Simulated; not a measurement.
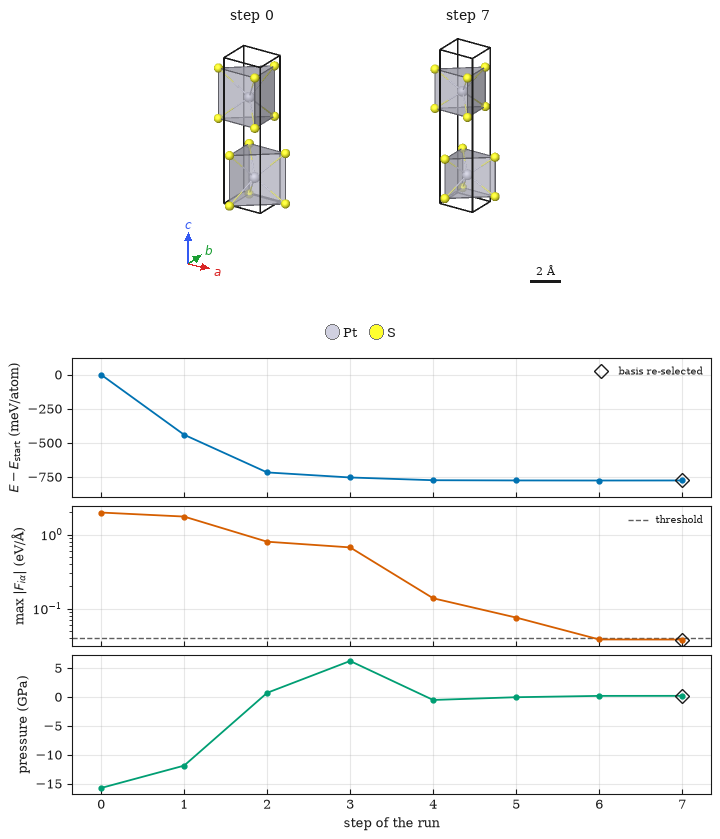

First and last geometry of a relaxation of solid PtS₂ (a generated structure, set up in P6_3mc) (coarse preliminary run), with the history of the run. The picture is a polyhedral view of the cell of the calculation, seen slightly off an axis.

The calculation used DFT PBE, scalar-relativistic, plane waves, PAW. (plane-wave cutoff 420 eV; k-point mesh 6 × 6 × 2; occupations gaussian; smearing width 0.1 eV; no spin polarisation; cell and atoms relaxed; force threshold 0.04 eV/Å; at most 70 steps)

Question: What do the curves and the structures tell?

Answer: It converged. The largest moves relative to the cell, 0.52 Å, are those of S atoms. Largest moves by element: S 0.52 Å, Pt 0.06 Å. The drawn cell changes as follows: a = b 3.911 → 3.503 Å (−10.4 %), c 10.308 → 10.873 Å (+5.5 %); the volume changes by −15.4 %. Near-neighbour distances that change, for instance: S–S 3.562 → 2.779 Å, S–S 2.763 → 3.339 Å, Pt–S 2.938 → 2.462 Å, Pt–S 2.816 → 2.446 Å. Among the angles between lasting bonds that change: S–Pt–S 76.5° → 69.0°, S–Pt–S 83.5° → 90.7°, Pt–S–Pt 83.5° → 90.7°. The space group, which depends on the tolerance, stays P6_3mc (No. 186). The energy falls by 776 meV per atom in 6 accepted moves (7 points after the start). Largest force component: 2 eV/Å at the start, 0.038 eV/Å at the end. Pressure: −15.74 GPa at the start and 0.19 GPa at the end. At 1 point the geometry stayed and the basis and grid were re-selected for the new cell (energy shift of 0.3 meV per atom at most each time).

| step | E − E(0), meV/atom | largest force component, eV/Å | pressure, GPa | volume, Å³/atom | note |
| --- | --- | --- | --- | --- | --- |
| 0 | 0.00 | 1.9803 | -15.74 | 22.756 |  |
| 1 | -440.43 | 1.7475 | -11.87 | 19.796 |  |
| 2 | -716.78 | 0.7993 | 0.71 | 17.728 |  |
| 3 | -753.85 | 0.6695 | 6.22 | 18.205 |  |
| 4 | -774.00 | 0.1375 | -0.52 | 19.145 |  |
| 5 | -775.57 | 0.0754 | -0.05 | 19.156 |  |
| 6 | -776.11 | 0.0382 | 0.18 | 19.260 |  |
| 7 | -775.78 | 0.0381 | 0.19 | 19.260 | same geometry, new basis |

Limits of the set-up: without a dispersion correction the spacing of layers or molecules that only dispersion holds together is unreliable.

Timing: the PBE cell relaxation behind this (6 atoms in its input) took 44 s (wall time) on one thread of Arm Neoverse V2, with a peak memory of 0.36 GiB. The command was `dft run input.yaml --threads 1 --pin off --max-ram 2560MiB --backend cpu --events-out ev --progress --plain --runs-dir out`. The host was shared, and the program was a development build.
